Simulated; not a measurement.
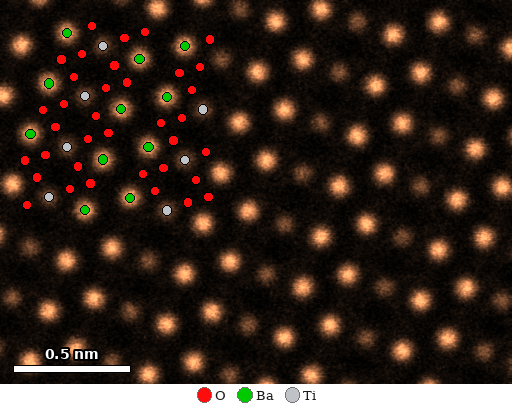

Dark-field STEM-like image of BaTiO₃ (P6_3/mmc, No. 194) along [201]. The image is simulated as a sum over atoms of Z^1.7, blurred by a 0.65 Å probe (no channelling). The probe carries 15 % of its weight in a tail 2.5 times as wide. Shot noise and a slight drift were added. Structure: the end point of a relaxation with DFT, PAW plane waves, r2scan; the starting structure was generated, so it need not be a known form of this composition.

Coloured dots in one corner mark the columns of the model.

Interpret the image.

Answer. The columns repeat on a centred rectangular net of 2.32 × 10.02 Å (plane group c2mm). The brightest columns hold 1 Ba per repeat; in falling brightness follow 2 Ti (about 40 %). Brightness is counted from the darkest point of the image. The O columns make no clear peak of their own: they are too faint or too near a brighter column. The closest visible columns (Ba and Ti) are 1.67 Å apart in projection. Along the beam the structure repeats every 12.63 Å (by the cell; the image doesn't show it).

| column | atoms along the beam per repeat | peak brightness |
| --- | --- | --- |
| Ba | 1 Ba | 100 % |
| Ti | 2 Ti | 40 % |
| O | 1 O | 5 % |

Cost: the run behind this (10 atoms in its input) took 93 s of wall time on 2 threads of Arm Neoverse V1. Launch command: `dft run input.yaml --threads 2 --pin off --max-ram 3584MiB --backend cpu --events-out ev --progress --plain --runs-dir out`. The host was shared, and the program was a development build.
